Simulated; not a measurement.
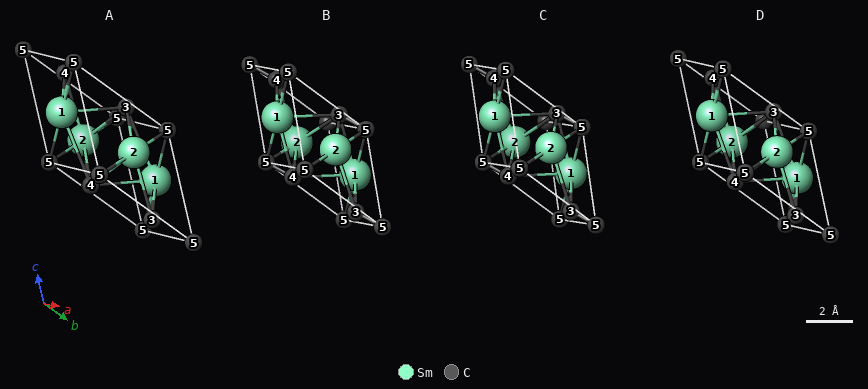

4 geometries from one relaxation of solid Sm$_{2}$C$_{3}$ (a generated structure, set up in I4/mmm) (coarse preliminary run), in shuffled order. Style: ball-and-stick. Shown: the cell of the calculation, slightly off an axis.

Theory: DFT PBE, scalar-relativistic, plane waves, PAW; 4f electrons in the core of a trivalent norm-conserving potential. Settings: plane-wave cutoff 690 eV; k-point mesh 4 × 4 × 4; occupations gaussian; smearing width 0.1 eV; no spin polarisation; cell and atoms relaxed; force threshold 0.04 eV/Å; at most 70 steps.

### Put them in the order of the run, from the start to the converged end.

A, D, B, C. They are steps 0, 2, 4, 8, at +1627 meV per atom, +865 meV per atom, +70.3 meV per atom relative to the last. The largest moves relative to the cell, 0.40 Å, are those of C3 and C4. C3 goes along [1 1 0]. Sm stays in place. Cell: a = b = c 5.463 → 4.654 Å (−14.8 %), α 121.0° → 115.7°, β 121.0° → 115.7°, γ 88.3° → 97.6°. Volume −33.8 %. Some distances before and after: C3–C5 2.251 → 1.361 Å, Sm1–Sm2 3.921 → 3.065 Å, Sm1–C3 3.508 → 2.825 Å, Sm1–Sm2 (another image) 3.805 → 3.502 Å. New bonds form, among them: C3–C5 (2.25 → 1.36 Å), C4–C5 (2.25 → 1.36 Å). Among the angles between lasting bonds that change: C3–Sm1–C3 116.4° → 110.9°, Sm1–C3–Sm1 116.4° → 110.9°, C3–Sm1–C4 63.6° → 69.1°. The space group stays I4/mmm (No. 139). The energy falls by 1627 meV per atom in 7 accepted moves (8 points after the start). Largest force component: 1 eV/Å at the start, 0.014 eV/Å at the end. The pressure goes from −20.81 to −0.10 GPa. At 1 point the geometry stayed and the basis and grid were re-selected for the new cell (energy shift of 0.2 meV per atom at most each time).

The PBE cell relaxation behind this (5 atoms in its input) took 89 s on one thread of Intel Xeon at 2.5 GHz (Skylake/Cascade Lake), with a peak memory of 0.45 GiB. Command: `dft run input.yaml --threads 1 --pin off --max-ram 2560MiB --backend cpu --events-out ev --progress --plain --runs-dir out`. The host was shared with other jobs. The program was a development build.
